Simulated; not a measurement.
**Run report: AlAs, single-point calculation (part 1 of 2)**

AlAs (F-43m, 2 atoms in the cell), computed with DFT, HSE06, plane waves, PAW, no spin polarisation (unnamed code).

The structure was built on a prototype by a generator. The geometry comes from this level: r2SCAN.

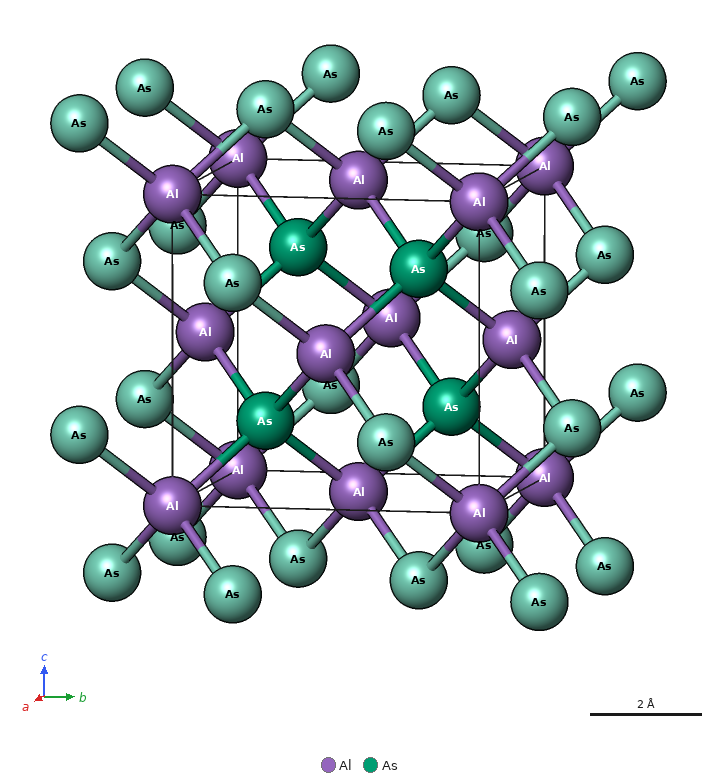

The input geometry (ball-and-stick view of the cell 4 times as large as that of the calculation, set on its symmetry axes, seen slightly off an axis; neighbours outside the cell are drawn fainter). Near neighbours in the crystal (not all of them lie inside the picture): Al has 4 As at 2.46 Å; As has 4 Al at 2.46 Å.

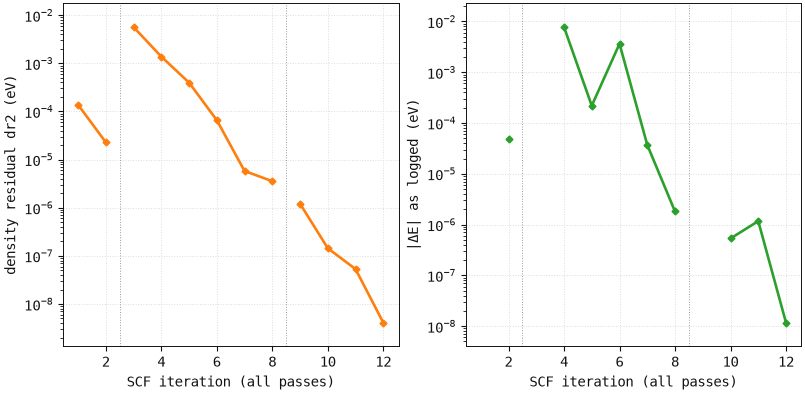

Convergence of the self-consistent field: density residual dr2 and size of the energy change against the SCF iteration. The run starts with a semilocal functional; after that each stretch between dotted lines is one SCF of the hybrid functional between two exact rebuilds of the exchange operator by the outer loop. Early passes are stopped at a loose threshold. The passes take 2, 6 and 4 iterations.

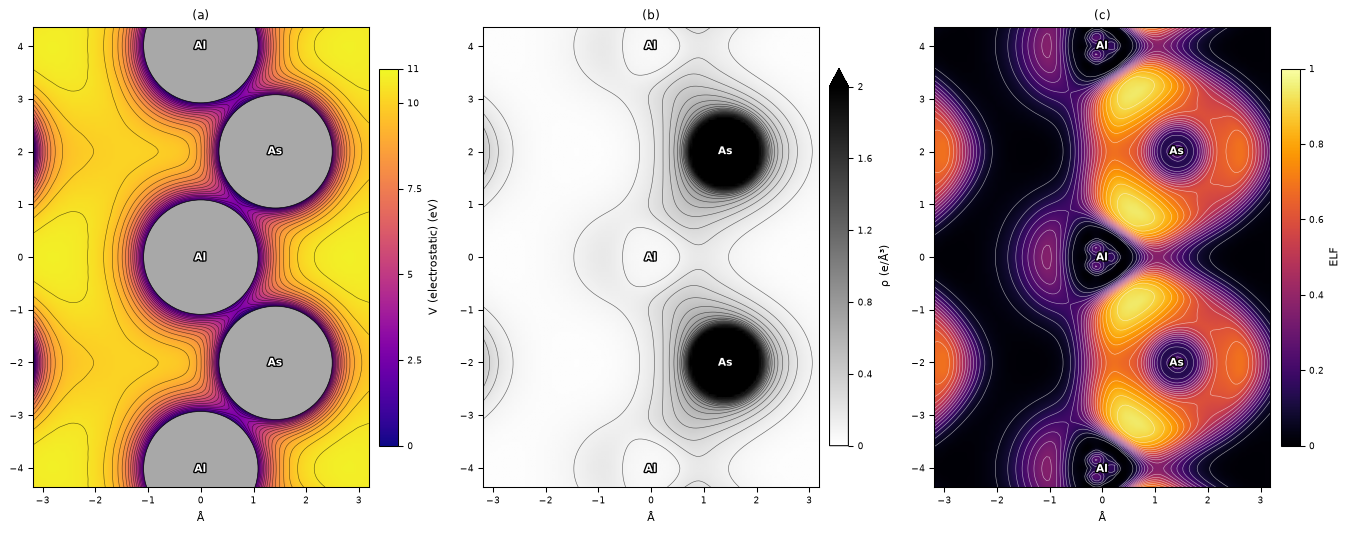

(a) electrostatic potential energy of an electron; (b) valence charge density (pseudo); (c) electron localisation function on the (101) plane of the conventional cell. Grey discs, where drawn, cover atomic cores. The plane passes through Al and As nuclei. Al–As (2.46 Å): the density is about 0.49 e/Å³ at the midpoint; the ELF peaks at about 0.95 between the atoms (localised, shared-pair bonding). Away from the nuclei the density in this plane falls to 0.02 e/Å³ at its lowest. Outside the cores the potential energy rises away from the atoms and is highest about 2.5 Å from the nearest atoms; outside the discs it spans about 10 eV, and its zero is arbitrary. The plotted fields are those of the smooth pseudo-waves, so they aren't physical inside the PAW spheres.

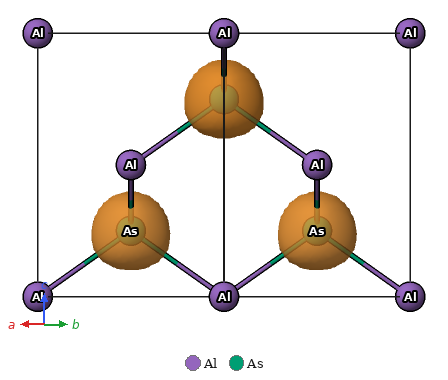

Isosurface of the valence charge density (pseudo) at 0.8 e/Å³ (orange), seen along [110]. Sticks mark near contacts. The outline is the cell set on symmetry axes. At this value the density breaks into separate islands; it holds about 60 % of the electrons treated as valence. It is pinched off along the Al–As (2.46 Å) contacts. On the grid the lowest density along these lines, outside the cores, is 0.37 e/Å³ (Al–As, 2.46 Å).

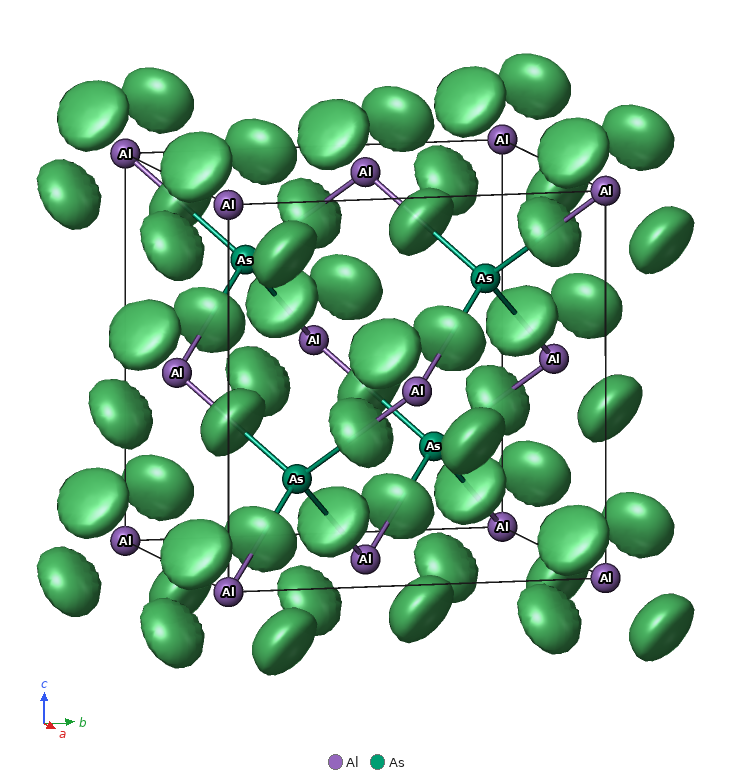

Isosurface of the ELF at 0.85 (green), seen slightly off an axis. Only the valence region is drawn (cores and ρ < 0.01 e/Å³ removed). Sticks mark near contacts. The outline is the cell set on symmetry axes.

The input that produced these results follows, with the program's output.

**Input**
```yaml
crystal:
  lattice:
    - [0.0, 2.8389246373, 2.8389246373]
    - [2.8389246373, 0.0, 2.8389246373]
    - [2.8389246373, 2.8389246373, 0.0]
  atoms:
    - { symbol: Al, position: [0.0, 0.0, 0.0] }
    - { symbol: As, position: [0.25, 0.25, 0.25] }
kpoints:
  mp_grid: { grid: [4, 4, 4] }
  band_path:
    path:
      - [0.0, 0.0, 0.0]
      - [-0.5, -0.5, 0.0]
      - [-0.375, -0.375, 0.25]
      - [-0.375, 0.0, 0.375]
      - [0.0, 0.0, 0.5]
      - [-0.5, -0.25, 0.25]
      - [0.0, 0.5, 0.5]
    npoints: 1
hamiltonian:
  xc: hse06
scf:
  occupations: { method: fixed }
  n_extra_bands: 4
output:
  forces: true
  stress: true
  eigenvalues: true
  write_density: true
  write_potential: true
  elf: true
  volumetric_format: npy
```

Command:
```bash
dft run input.yaml --threads 4 --pin off --max-ram 5529MiB --backend cpu --events-out ev --progress --plain --runs-dir out
```

**The program's output**
```
Warning: output.stress: scf.convergence.dr2_threshold = 1e-7 eV (the SCF's general default) is looser than the 2e-10 eV advised for a printed stress (1e-10 eV for each atom of the cell: 2). What an SCF threshold leaves in a stress goes as its square root, and in the free energy as the threshold itself, and one threshold admits the most on a small cell: of the crystals measured, under no hybrid functional and no lock of the moments, on runs that ended without the residual-converged pass, on stresses that held no estimate of that error, the worst erred by over 100 MPa in a component at 1e-7 eV an atom and by under 5 at 1e-10. Set scf.convergence.dr2_threshold to 2e-10 eV or tighter. The threshold is an SCF's pass mark: one that does not reach it within its budget of iterations ends unconverged, or closes short of it on a stop that the run arms, and scf.convergence.dr2_threshold's page says what that costs each kind of run
Warning: output.stress: scf.exx.energy_threshold = 1e-6 eV is looser than the 2e-8 eV advised for a stress under a hybrid functional (1e-8 eV for each atom of the cell: 2). Every SCF of the exchange loop can meet its threshold on dr2 while the loop round them stops early: no threshold on dr2 bounds what that leaves in the stress. Set scf.exx.energy_threshold to 2e-8 eV or tighter. The threshold is the loop's pass mark: a loop that does not reach it within its budget of cycles ends unconverged, and scf.exx.energy_threshold's page has the law
scf.n_extra_bands = 4 over 9 filled bands (N_el = 18.0): the run solves 13 bands
Engine: dft, aarch64-unknown-linux-gnu
Pseudopotentials: kind: paw
Pseudopotential: Al, paw, valence charge 3, recommended cutoff 420 eV (normal), Al.paw
Pseudopotential: As, paw, valence charge 15, recommended cutoff 420 eV (normal), As.paw
Functional definition: HSE06
  parameter a = 0.25
  parameter omega = 0.11/bohr
  exchange = pbe_x - a*pbe_x_sr(omega) + a*exact_x_sr(omega)
  correlation = pbe_c
davidson cushion auto → on  (no smearing: the cushion is to keep the highest requested band from converging to the state above it; pin scf.eigensolver.cushion to override)
Crystal: 2 atoms, lattice volume = 45.761 Å³
Basis set: ecut = 420 eV, 893 PW (Γ), exchange–correlation on 54×54×54 points (8 copies of the dense FFT grid, shifted against one another)
Bands: 13, of which v1, the nominal top of the filled ones, is band 9 counted from 1 (8 counted from 0)
Symmetry: 24 space group operations
Space group: F-43m (ITA 216), of the structure as read, at distance tolerance 3.6e-5 Å
k-points: 8 of 64 (time reversal used)
Non-local potential: Al, projectors of the file, l = 0: 2, l = 1: 2, l = 2: 1
Non-local potential: As, projectors of the file, l = 0: 2, l = 1: 2, l = 2: 3, l = 3: 1
PAW form: soft (Blöchl's): semilocal exchange-correlation on the pseudo side does not see the compensation charge
PAW frozen core: Al, regenerated for the run's functional, and the local potential with it (the file was generated under x = pbe(κ = 0.804, μ = 0.2195149727645171), c = pbe(β = 0.06672455060314922))
PAW frozen core: As, regenerated for the run's functional, and the local potential with it (the file was generated under x = pbe(κ = 0.804, μ = 0.2195149727645171), c = pbe(β = 0.06672455060314922))
PAW one-centre angular grid: Al, 110 points (default); XC on 64 Gauss nodes
PAW one-centre angular grid: As, 590 points (default); XC on 64 Gauss nodes
Initial density: superposition of atomic densities (neutral atoms: chi_scale 0, normalization atom), corrected by the library's trained network
Initial wavefunctions: pseudopotential atomic-orbital guess
Functional: x = pbe(κ = 0.804, μ = 0.2195149727645171), c = pbe(β = 0.06672455060314922), warm-up for x = pbe(κ = 0.804, μ = 0.2195149727645171) + 0.25 (exact − pbe) at short range (hse, ω = 0.20786987370883472 Å⁻¹), c = pbe(β = 0.06672455060314922); HSE06 as pw.x's `hse` composes it (authors' and Libxc's form: `xc: wpbeh`)
SCF iter   1: F=—  HF=-5394.491104 eV  |F-HF|=—  |Δ(HF+E_count)|=         —  Δρ=7.14e-4  dr2=1.38e-4  ethr=1.77e-3  ⟨swp⟩=2.0  Hψ=705  notcnv=0
preconditioner: auto → none  [insulator: Δε(μ)=1.434 eV  Ē_g=9.788 eV  n_scr=14 (ndim 8)  ℏωp=15.5 eV  f_vac=0.006]
SCF iter   2: F=-5394.491194 eV  HF=-5394.491153 eV  |F-HF|=4.07e-5  |Δ(HF+E_count)|=   4.92e-5  Δρ=3.16e-4  dr2=2.29e-5  ethr=7.69e-7  ⟨swp⟩=5.2  Hψ=369  notcnv=0  defer=1
SCF 1 stopped early in 2 iterations: F = -5394.491194 eV  dr2 = 2.29e-5
  greatest PAW one-centre occupation: 0.999 electrons in one spin orbital (limit 2), on the As atom at site 1 (counted from 0), in its partial waves of l = 2
Initial density: handed on by an earlier stage of this run
Initial wavefunctions: those handed on with the density
Functional: x = pbe(κ = 0.804, μ = 0.2195149727645171) + 0.25 (exact − pbe) at short range (hse, ω = 0.20786987370883472 Å⁻¹), c = pbe(β = 0.06672455060314922); HSE06 as pw.x's `hse` composes it (authors' and Libxc's form: `xc: wpbeh`)
Exchange kernel: α = 0.2500, screened, ω = 0.2079 Å⁻¹, Wigner–Seitz truncation, v(0) = 1027.4115 eV·Å³, q-mesh 4×4×4, nearest image of the exchange supercell L = 16.06 Å, pair-density grid 15×15×15, without the augmentation charges, whose exchange is taken in its separable form by FFT convolution over the k-point mesh (sized by the pseudopotential files, 24×24×24 at the most), smooth part of the exact exchange by density-matrix convolution
Frozen-core exchange: fock
```

Timing: the HSE06 single point behind this (2 atoms in its input) needed 9.8 s of wall time on 4 threads of Arm Neoverse V2, with a peak memory of 0.61 GiB. The host was shared, and the unnamed code was a development build.
